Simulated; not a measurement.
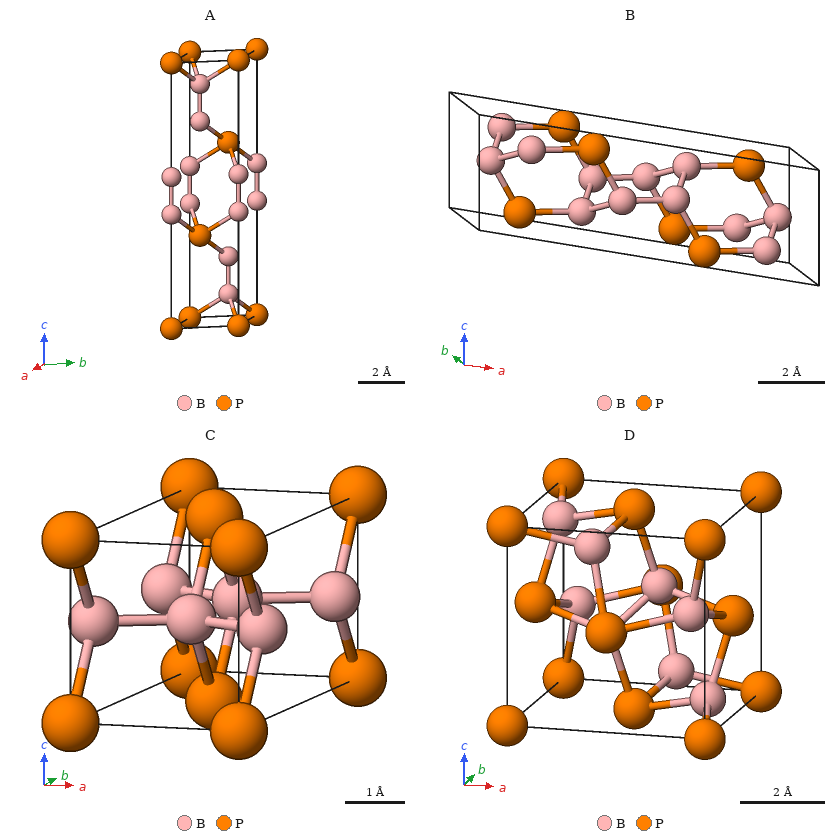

Four structures of B2P, each relaxed to rest (conventional cells in solid outline, small ones repeated, each panel with its own scale). Method: DFT PBE, scalar-relativistic, plane waves, PAW, without spin polarisation.

### What are the structures shown?

A: 9 atoms a cell on a rhombohedral (trigonal R) lattice, R-3m; B: 12 atoms a cell on a base-centred monoclinic lattice, C2/m; C: 6 atoms a cell on a base-centred orthorhombic lattice, Cmmm; D: pyrite, Pa-3.

### Which of these is lowest in energy, and how far above it do the others lie?

B, then C (+174 meV/atom), A (+401 meV/atom) and D (+488 meV/atom), energies at zero smearing.

### Collect the results in a table.

| panel | structure | E − E(lowest) (meV/atom) | volume (Å³/atom) | gap (eV) |
| --- | --- | --- | --- | --- |
| B | C2/m | 0 | 10.1 | metal |
| C | Cmmm | 174 | 10.6 | metal |
| A | R-3m | 401 | 10.4 | metal |
| D | Pa-3 | 488 | 9.9 | metal |

Some of these may be structure types tried for this composition rather than known phases, and the most stable form need not be among them. Gaps are taken on the k-mesh, the band path or extra points of each run.

Time and hardware: 4 timed runs behind this (PBE cell relaxation; inputs of 3 to 12 atoms) needed 32 s to 2.2 min of wall time each, on one thread of various AMD EPYC, Arm Neoverse and Intel Xeon processors. The hosts were shared with other jobs. The program was a development build.
